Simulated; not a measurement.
Given this structure:

```xyz
4
Lattice="4.0880 0.0000 0.0000 0.0000 4.0880 0.0000 0.0000 0.0000 4.0880" Properties=species:S:1:pos:R:3 pbc="T T T"
Lu    0.0000    0.0000    0.0000
Pd    0.0000    2.0440    2.0440
Pd    2.0440    2.0440    0.0000
Pd    2.0440    0.0000    2.0440
```

**Work out the structure from the coordinates.**

Formula: LuPd3. Space group: Pm-3m (No. 221). Lattice: primitive cubic. Among the common structure types it is Cu₃Au (L1₂) type. It has 4 atoms to the cell (1 Lu, 3 Pd). Lu is coordinated by twelve Pd in a cuboctahedral arrangement at 2.89 Å. Pd is coordinated by eight Pd and four Lu in a cuboctahedral arrangement (2.89 Å to Pd, 2.89 Å to Lu). The bonds build a three-dimensional framework.

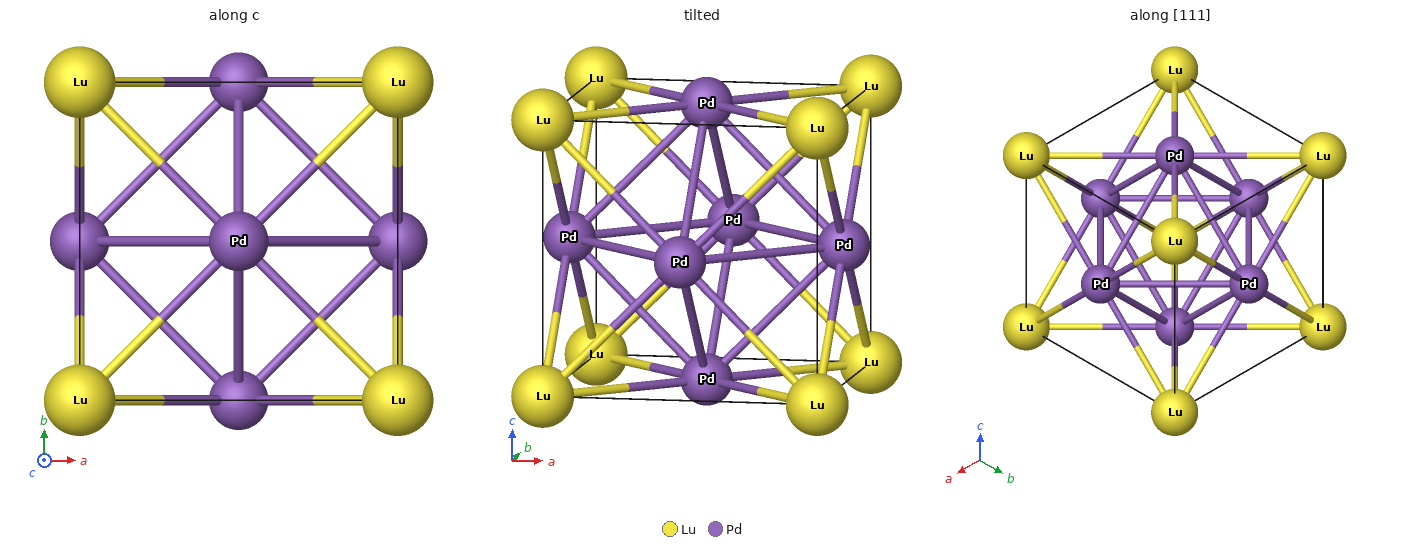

Ball-and-stick model, viewed along the c axis, slightly off an axis and along [111]. The wireframe shows the conventional unit cell. Colours: lutetium yellow, palladium purple.

Origin of the cell: a structure type known for this compound. Earlier steps of the study may have refined or changed the cell and positions. A calculation with the program used it as input.

At this level of theory the cell isn't at rest (stretched, at -12 GPa), so its distances can differ from those at equilibrium, the more so the softer the solid.

Timing: a run of the LDA single point behind this (4 atoms in its input) took 5.2 s on 2 threads of Arm Neoverse V2, with a peak memory of 0.4 GiB. Launch command: `dft run input.yaml --threads 2 --pin off --max-ram 2662MiB --backend cpu --events-out ev --progress --plain --runs-dir out`. The host was shared with other jobs. The program was a development build.
